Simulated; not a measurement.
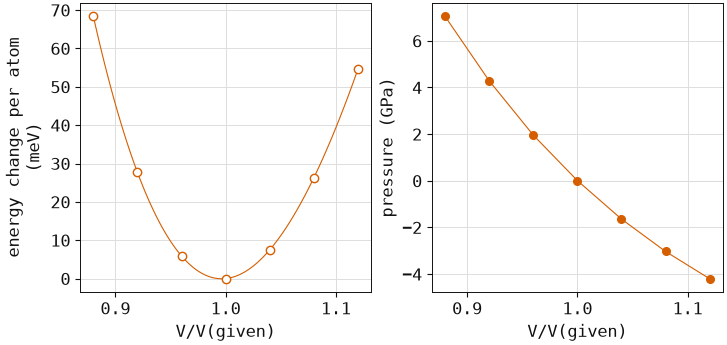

The figure shows the energy change per atom and pressure against V/V(given) for Y, space group Fm-3m (No. 225).

Cell as given: a = 3.469 Å, b = 3.469 Å, c = 3.469 Å, α = 60.00°, β = 60.00°, γ = 60.00°; 1 atom.

How it was computed, with an electronic-structure code: plane-wave DFT, scalar-relativistic PAW made under PBE with cores redone for the functional, no dispersion; the given relaxed cell is scaled uniformly, energy at zero smearing counts from the unscaled cell, pressure at the given Fermi-Dirac smearing is positive in compression. Level: LDA, no spin polarisation.

| setting | value |
| --- | --- |
| wave cutoff | 420 eV |
| smearing width | 0.1 eV |
| k mesh | 13×13×13 |

V(given) is 29.53 Å³/atom.

Question: Give the fitted equation-of-state parameters.

Answer: A third-order Birch–Murnaghan fit gives V0 = 29.43 Å³/atom, B0 = 45.8 GPa and B′ = 3.3.

Question: How does the pressure vary with V/V(given)?

Answer: It falls from 7.05 GPa at V/V(given) 0.88 to −4.20 GPa at 1.12, and changes sign near 1.00.

The computed values:

```
V/V(given)  energy change per atom (meV)  pressure (GPa)
      0.88                         68.36            7.05
      0.92                         27.68            4.29
      0.96                          5.89            1.96
      1.00                          0.00            0.01
      1.04                          7.51           -1.64
      1.08                         26.30           -3.03
      1.12                         54.61           -4.20
```

Time and hardware: 7 timed runs behind this took 0.59 to 0.9 s of wall time each (median 0.7 s), on 2 threads (processor not recorded). The program was a development build.
